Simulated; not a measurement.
**Band-structure calculation of AlP**

- system: AlP (R3m, 2 atoms in the cell)
- method: DFT, r2SCAN, plane waves, PAW, no spin polarisation

The structure was built on a prototype by a generator. The geometry comes from this level: r2SCAN (a point of a series of strains). It belongs to a series of runs on one base structure; here: epitaxial_111 strain -2.0%. Figures and captions count atoms from 1; the log counts them from 0 in places.

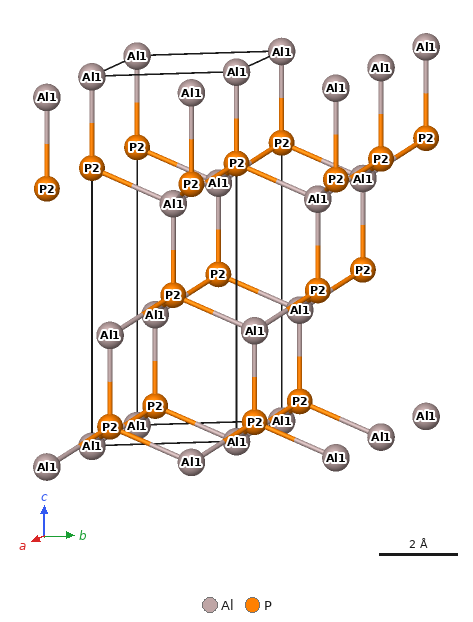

The input geometry (ball-and-stick view of the cell 3 times as large as that of the calculation, set on its symmetry axes, repeated 2 × 2 × 1, seen slightly off an axis; atoms are numbered from 1 in the order of the input). Near neighbours in the crystal (not all of them lie inside the picture): Al has 4 P at 2.34 to 2.37 Å; P has 4 Al at 2.34 to 2.37 Å.

Input file
```yaml
crystal:
  lattice:
    - [0.0560242013, 2.7404962638, 2.7404962638]
    - [2.7404962638, 0.0560242013, 2.7404962638]
    - [2.7404962638, 2.7404962638, 0.0560242013]
  atoms:
    - { symbol: Al, position: [0.0015489859, 0.0015489859, 0.0015489859] }
    - { symbol: P, position: [0.2484510141, 0.2484510141, 0.2484510141] }
kpoints:
  mp_grid: { grid: [8, 8, 8] }
  band_path:
    path:
      - [0.0, 0.0, 0.0]
      - [-0.5, -0.5, 0.0]
      - [-0.375, -0.375, 0.25]
      - [-0.375, 0.0, 0.375]
      - [0.0, 0.0, 0.5]
      - [-0.5, -0.25, 0.25]
      - [0.0, 0.5, 0.5]
    npoints: 1
hamiltonian:
  xc: r2scan
scf:
  occupations: { method: fixed }
  n_extra_bands: 4
output:
  forces: true
  stress: true
  eigenvalues: true
  write_density: true
  write_potential: true
  elf: true
  volumetric_format: npy
```

Run on 2 threads of AMD EPYC (Zen 3), 1656 GiB of memory available, shared host.

Run as:
```bash
dft run input.yaml --threads 2 --pin off --max-ram 29491MiB --backend cpu --events-out ev --progress --plain --runs-dir out
```

What the program printed
```
scf.n_extra_bands = 4 over 4 filled bands (N_el = 8.0): the run solves 8 bands
Engine: dft, x86_64-unknown-linux-gnu
Pseudopotentials: kind: paw
Pseudopotential: Al, paw, valence charge 3, recommended cutoff 500 eV (meta_gga), Al.paw
Pseudopotential: P, paw, valence charge 5, recommended cutoff 500 eV (meta_gga), P.paw
Functional definition: r2SCAN
  parameter k0 = 0.174
  parameter k1 = 0.065
  parameter a1 = 4.9479
  exchange = r2scan_x(k0 = k0, k1 = k1, a1 = a1)
  correlation = r2scan_c
Crystal: 2 atoms, lattice volume = 39.902 Å³
Basis set: ecut = 500 eV, 983 PW (Γ), exchange–correlation on 120×120×120 points (64 copies of the dense FFT grid, shifted against one another)
Bands: 8, of which v1, the nominal top of the filled ones, is band 4 counted from 1 (3 counted from 0)
Symmetry: 6 space group operations
Space group: R3m (ITA 160), of the structure as read, at distance tolerance 3.4e-5 Å
k-points: 65 of 512 (time reversal used)
Non-local potential: Al, projectors of the file, l = 0: 2, l = 1: 2, l = 2: 1
Non-local potential: P, projectors of the file, l = 0: 2, l = 1: 2, l = 2: 2
PAW form: soft (Blöchl's): semilocal exchange-correlation on the pseudo side does not see the compensation charge
PAW frozen core: Al, regenerated for the run's functional (the file was generated under x = pbe(κ = 0.804, μ = 0.2195149727645171), c = pbe(β = 0.06672455060314922))
PAW frozen core: P, regenerated for the run's functional (the file was generated under x = pbe(κ = 0.804, μ = 0.2195149727645171), c = pbe(β = 0.06672455060314922))
PAW one-centre angular grid: Al, 302 points (default); XC on 160 Gauss nodes
PAW one-centre angular grid: P, 302 points (default); XC on 160 Gauss nodes
Initial density: superposition of atomic densities (neutral atoms: chi_scale 0, normalization atom), corrected by the library's trained network
Initial wavefunctions: pseudopotential atomic-orbital guess
Functional: x = r2scan, c = r2scan; τ floored in thin density (d = 2e-4 eV/Å³)
SCF iter   1: F=—  HF=-1301.012052 eV  |F-HF|=—  |Δ(HF+E_count)|=         —  Δρ=2.88e-3  dr2=2.80e-3  dr2_τ=1.43e-2  ethr=1.77e-3  ⟨swp⟩=5.2  Hψ=3854  notcnv=0  defer=117
preconditioner: auto → none  [insulator: Δε(μ)=1.688 eV  Ē_g=10.735 eV  n_scr=8 (ndim 8)  ℏωp=16.6 eV  f_vac=0.000  ε∞_Penn≈3.4]
SCF iter   2: F=—  HF=-1301.044673 eV  |F-HF|=—  |Δ(HF+E_count)|=   3.26e-2  Δρ=1.97e-3  dr2=1.28e-3  dr2_τ=1.88e-5  ethr=3.50e-5  ⟨swp⟩=3.3  Hψ=1592  notcnv=0  defer=128
SCF iter   3: F=—  HF=-1301.044806 eV  |F-HF|=—  |Δ(HF+E_count)|=   1.33e-4  Δρ=8.67e-4  dr2=5.31e-4  dr2_τ=6.83e-6  ethr=1.60e-5  ⟨swp⟩=2.6  Hψ=958  notcnv=0  defer=130
SCF iter   4: F=—  HF=-1301.044714 eV  |F-HF|=—  |Δ(HF+E_count)|=   9.20e-5  Δρ=1.89e-4  dr2=2.22e-5  dr2_τ=2.35e-7  ethr=6.64e-6  ⟨swp⟩=2.6  Hψ=884  notcnv=0  defer=127
SCF iter   5: F=—  HF=-1301.044718 eV  |F-HF|=—  |Δ(HF+E_count)|=   4.55e-6  Δρ=4.18e-5  dr2=6.41e-7  dr2_τ=1.12e-8  ethr=2.78e-7  ⟨swp⟩=2.1  Hψ=789  notcnv=0  defer=116
SCF iter   6: F=-1301.044718 eV  HF=-1301.044718 eV  |F-HF|=1.58e-9  |Δ(HF+E_count)|=   1.86e-7  Δρ=4.03e-6  dr2=6.16e-9  dr2_τ=1.29e-10  ethr=1.25e-9  ⟨swp⟩=13.5  Hψ=5043  notcnv=0
SCF 1 converged in 6 iterations: F = -1301.044718 eV  dr2 = 6.16e-9
  greatest PAW one-centre occupation: 0.778 electrons in one spin orbital (limit 2), on the P atom at site 1 (counted from 0), in its partial waves of l = 0
NSCF: frozen V_eff on 7 k-points
SCF converged after 6 iterations
Free energy (F): -1301.044718 eV
Harris-Foulkes:  -1301.044718 eV  (|F-HF|=1.58e-9)
Internal energy: -1301.044718 eV  (E = F + TS)
E sigma→0 (E₀):  -1301.044718 eV
Fermi energy:    5.178724 eV
--- Per-component energies (eV) ---
  E_band       = 3.461157
  E_kinetic    = 94.918684
  E_local      = -80.156642  (includes V_loc(G=0)·N_el)
  E_nonlocal   = 43.602837
  E_hartree    = 24.837623
  E_xc         = -96.059357
  E_vxc        = -97.210083  (∫ρ·V_xc dr)
  E_paw        = -1049.183345  (= ΣΔE_a)
  E_vpaw       = -11.455972  (= ΣTr[D̂ρ^β])
  E_aug_tail   = -0.000000  (compensation charges beyond the density's cutoff)
  E_vtau       = 4.087470  (kinetic-family band-sum trace: ∫τ·v_τ [+ j·A + Jᵃ·Aᵃ] dr)
  E_ewald      = -238.853568
  E_core_change = -0.150950  (= ΣΔE_core)
  E_smearing   = -0.000000  (= −TS)
  E_closure    = -0.000000  (closes the sum)
  Σ components = -1301.044718   (vs F -1301.044718, Δ=0.00e0)
--- Forces (eV/Å), atoms counted from 1 ---
  atom   1  Al    -0.00220136    -0.00220136    -0.00220136
  atom   2  P      0.00219908     0.00219908     0.00219908
  max |Σ_I F_I| component: 2.28e-6 eV/Å
--- Stress (GPa, compression-positive) ---
        2.850118      -1.422921      -1.422921
       -1.422921       2.850118      -1.422921
       -1.422921      -1.422921       2.850118
  P = ⅓ Tr σ = 2.8501 GPa (28.501 kbar)
--- Band table (eV; the first three rows and the last of 65) ---
  k-point 0: bands = ["-7.0334", "4.8845", "5.1787", "5.1787", "9.0917", "9.9752", "10.2080", "10.2080"]
  k-point 1: bands = ["-6.8462", "3.9213", "4.7706", "5.0080", "9.3053", "10.2279", "10.5112", "10.9732"]
  k-point 2: bands = ["-6.3183", "1.8732", "4.4677", "4.6688", "8.9109", "10.5266", "10.7724", "12.8493"]
  k-point 64: bands = ["-5.3510", "-0.7720", "4.4373", "4.4373", "8.7632", "10.4665", "10.4665", "14.2526"]
```

File bands.tsv
```
# k_distance	band_0	band_1	band_2	band_3	band_4	band_5	band_6	band_7
# fermi_ev = 5.178724
# lock_threshold_ev = 1e-6
# [0, 0, 0] at k_distance = 0.000000
# [-0.5, -0.5, 0] at k_distance = 1.158563
# [-0.375, -0.375, 0.25] at k_distance = 1.563991
# [-0.375, 0, 0.375] at k_distance = 2.275864
# [0, 0, 0.5] at k_distance = 2.987736
# [-0.5, -0.25, 0.25] at k_distance = 3.798592
# [0, 0.5, 0.5] at k_distance = 5.083326
# levels_relative_to = fermi_ev
# free_energy_ev = -1301.044718
# largest_residual_norms_ev = 1.153e-3 9.259e-4 1.151e-3 1.264e-3 2.138e-3 1.651e-3 1.451e-3 1.508e-3
0.000000	-12.212117	-0.294255	0.000000	0.000000	3.913018	4.796436	5.029237	5.029237
1.158563	-9.705021	-5.603885	-2.456588	-2.191898	1.744253	2.757440	11.994058	12.003090
1.563991	-9.763199	-5.305085	-3.741602	-1.810407	2.810569	5.281109	9.057985	9.356682
2.275864	-9.713668	-5.272558	-3.664930	-2.050086	2.550125	5.710698	8.888214	9.435632
2.987736	-10.377490	-5.840827	-1.032413	-0.881333	3.199830	4.972779	5.158350	8.836333
3.798592	-9.652353	-5.166333	-3.458016	-3.045378	4.579567	6.404662	6.503670	7.044120
5.083326	-9.705021	-5.603885	-2.456588	-2.191898	1.744253	2.757440	11.994058	12.003090
```

File rho_z.tsv
```
# z_ang	rho[e/angstrom^3]
# format = dft-planar-average/11
# lattice	0.056024201	2.740496264	2.740496264
# lattice	2.740496264	0.056024201	2.740496264
# lattice	2.740496264	2.740496264	0.056024201
# sites	2
# site	13	0.008576761	0.008576761	0.008576761
# site	15	1.375677421	1.375677421	1.375677421
0.000000	2.302980e-1
0.129202	2.614577e-1
0.258403	2.881680e-1
0.387605	3.070185e-1
0.516807	3.163758e-1
0.646009	3.167328e-1
0.775210	3.099352e-1
0.904412	2.982829e-1
1.033614	2.841851e-1
1.162816	2.699470e-1
1.292017	2.569904e-1
1.421219	2.449658e-1
1.550421	2.320215e-1
1.679622	2.163147e-1
1.808824	1.974944e-1
1.938026	1.769870e-1
2.067228	1.570124e-1
2.196429	1.394032e-1
2.325631	1.251421e-1
2.454833	1.144533e-1
2.584035	1.070963e-1
2.713236	1.027010e-1
2.842438	1.009704e-1
2.971640	1.018512e-1
3.100842	1.057574e-1
3.230043	1.135991e-1
3.359245	1.264629e-1
3.488447	1.450940e-1
3.617648	1.694655e-1
3.746850	1.985670e-1
```

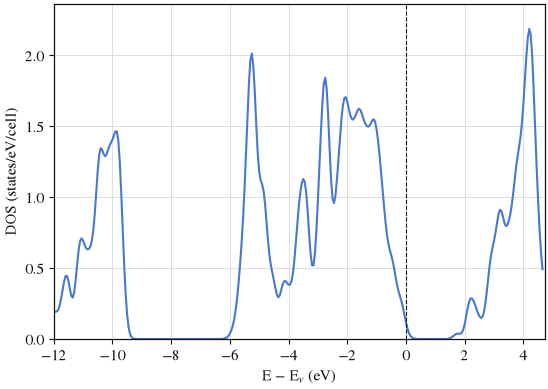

Density of states (the curve is built from the levels of the k mesh with Gaussians 0.3 eV wide, which also blur the band edges), with energies from the valence-band top. There is a gap of 1.74 eV on the k-point mesh. Small ripples come from the finite k-point mesh.

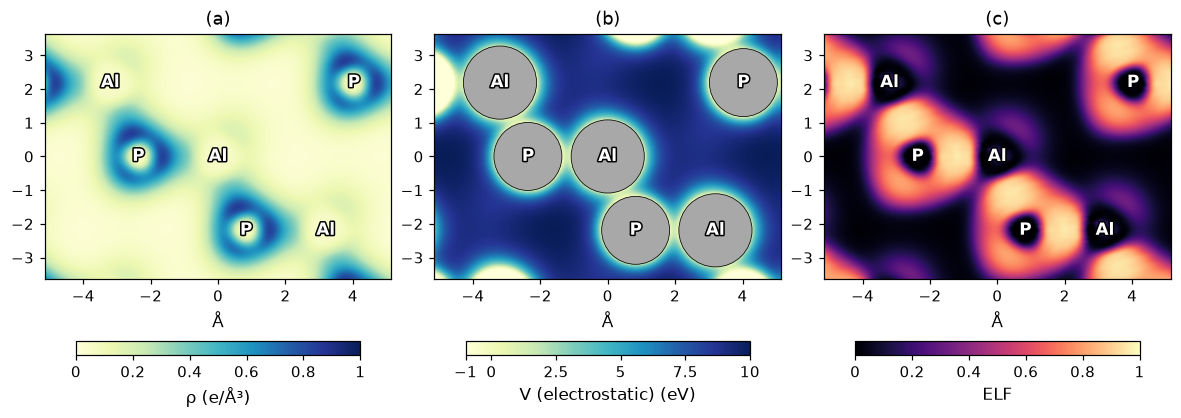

(a) valence pseudo-density; (b) electrostatic potential (local pseudopotential plus Hartree) felt by an electron; (c) electron localisation function on the (110) plane of the conventional cell. Grey discs, where drawn, cover atomic cores. Atoms in the plane: Al and P. Al–P (2.34 Å): the density is about 0.55 e/Å³ at the midpoint; the ELF peaks at about 0.95 between the atoms, as expected for localised, shared-pair bonding. Away from the nuclei the density in this plane falls to 0.02 e/Å³ at its lowest. Outside the cores the potential energy rises away from the atoms and is highest about 2.3 Å from the nearest atoms; outside the discs it spans about 10 eV, and its zero is arbitrary. Core electrons are frozen (PAW), so the fields are smoothed inside the atomic spheres.

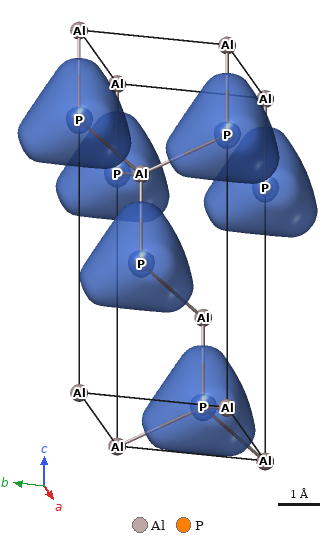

Isosurface of the valence charge density (pseudo) at 0.3 e/Å³ (blue), seen at an oblique angle. Sticks mark near contacts. The outline is the cell set on symmetry axes. At this value the density breaks into separate islands; it holds about 55 % of the electrons treated as valence. On the grid the lowest density along these lines, outside the cores, is 0.41 e/Å³ (Al–P, 2.34 Å).

Key numbers

```tsv
quantity	value
outcome	converged
space group (tolerance 0.01 Å)	R3m (160)
electrons treated	8
free energy	−1301.0447 eV
Fermi energy	5.179 eV
gap on the k-point mesh	1.74 eV
pressure	2.85 GPa
largest force (length of the vector)	0.004 eV/Å
wall time	2.7 s (CPU time 5.2 s)
peak memory	0.58 GiB
```
